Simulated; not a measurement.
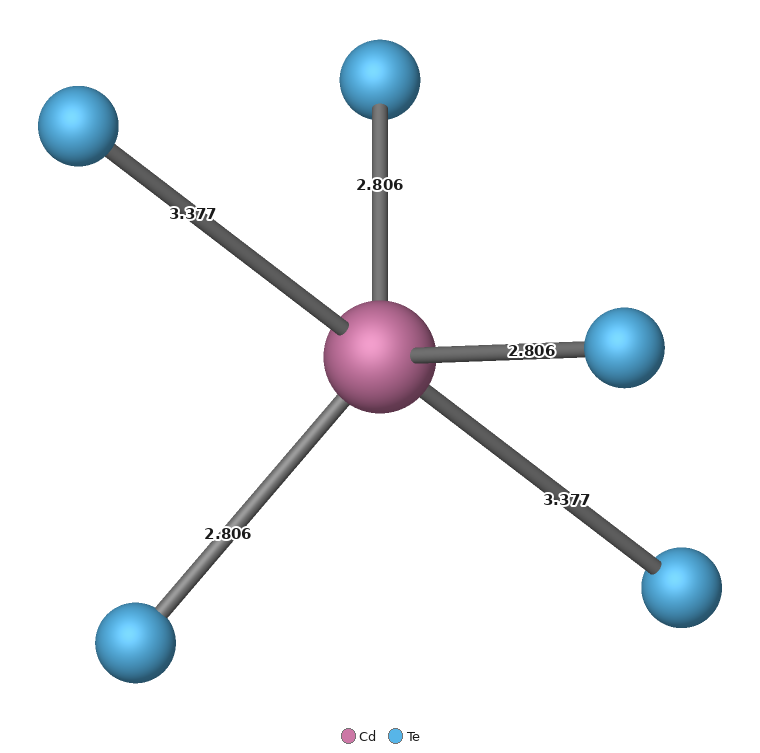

The surroundings of site Cd1 (at 0.333, 0.667, 0.250) in CdTe (P6_3/mmc), with bond lengths in Å.

The cell is taken from the end point of a relaxation with DFT, HSE06, plane waves, PAW; the starting structure was generated, so it need not be a known form of this composition.

```
Cd Te
1.0
     4.86052    0.00000    0.00000
    -2.43026    4.20934    0.00000
     0.00000    0.00000    6.75373
Cd Te
2 2
Direct
  0.33333 0.66667 0.25000
  0.66667 0.33333 0.75000
  0.66667 0.33333 0.25000
  0.33333 0.66667 0.75000
```

Bond valence s = exp((R0 − d)/b), R0 fitted to published crystal structures with b = 0.37 Å; R0 in Å: Cd2+–Te 2.556.

**Calculate the bond-valence sum of Cd1 from the bonds drawn.**

3 × 0.509 + 2 × 0.109 = 1.74 v.u., against a formal valence of 2: underbonded (bonds long for this ion) by 0.26.

**And over the whole structure?**

```tsv
site	x, y, z	formal valence	bond-valence sum	difference
Cd1	0.333, 0.667, 0.250	+2	1.74	-0.26
Te1	0.667, 0.333, 0.250	−2	1.74	-0.26
```

These sums include all anions within 5 Å. The global instability index (root mean square of the differences over all atoms) is 0.26 v.u.: above 0.2, which by the usual rule of thumb marks a strained structure, or a parameter that doesn't suit the bond.

Timing: the HSE06 relaxation behind this (4 atoms in its input) took 13 min (wall time) on 2 threads (processor not recorded). The program was a development build.
